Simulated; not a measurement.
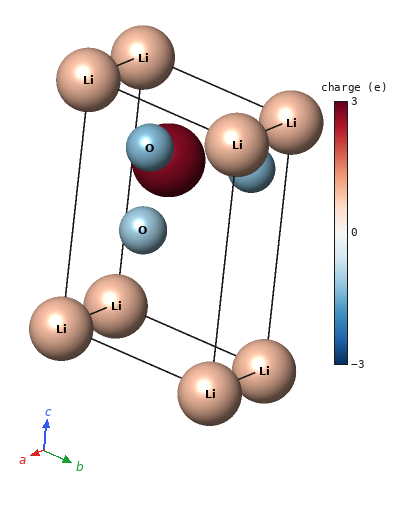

Crystal structure, spheres-only style, seen slightly off an axis. The frame is the cell (the run's own, in a reduced setting); atoms at its boundary are shown with their periodic copies. The atoms of this LiNbO₃ cell are coloured by their Bader charge.

Results below were computed with DFT PBE, scalar-relativistic, plane waves, PAW; the settings were plane waves up to 420 eV, k-points about 0.23 Å⁻¹ apart, Gaussian smearing of 0.02 eV, no spin polarisation.

Question: Summarise the charge transfer.

Answer: Most positive: Nb; most negative: O. Charges: about Li +0.9 e; Nb +2.7 e; O -1.3 to -1.0 e.

The structure was taken from a random cell made by a generator, so it need not be a real form of the compound. Earlier steps of the study, as a rule a relaxation of our own, may have changed the cell and positions, so they can lie some per cent off the listed ones. It was the input of a calculation with the program.

Cost: the PBE single point behind this (5 atoms in its input) needed 2.1 min on one thread of Arm Neoverse V2, with a peak memory of 0.61 GiB. The host was shared, so the time is rough. The program was a development build.
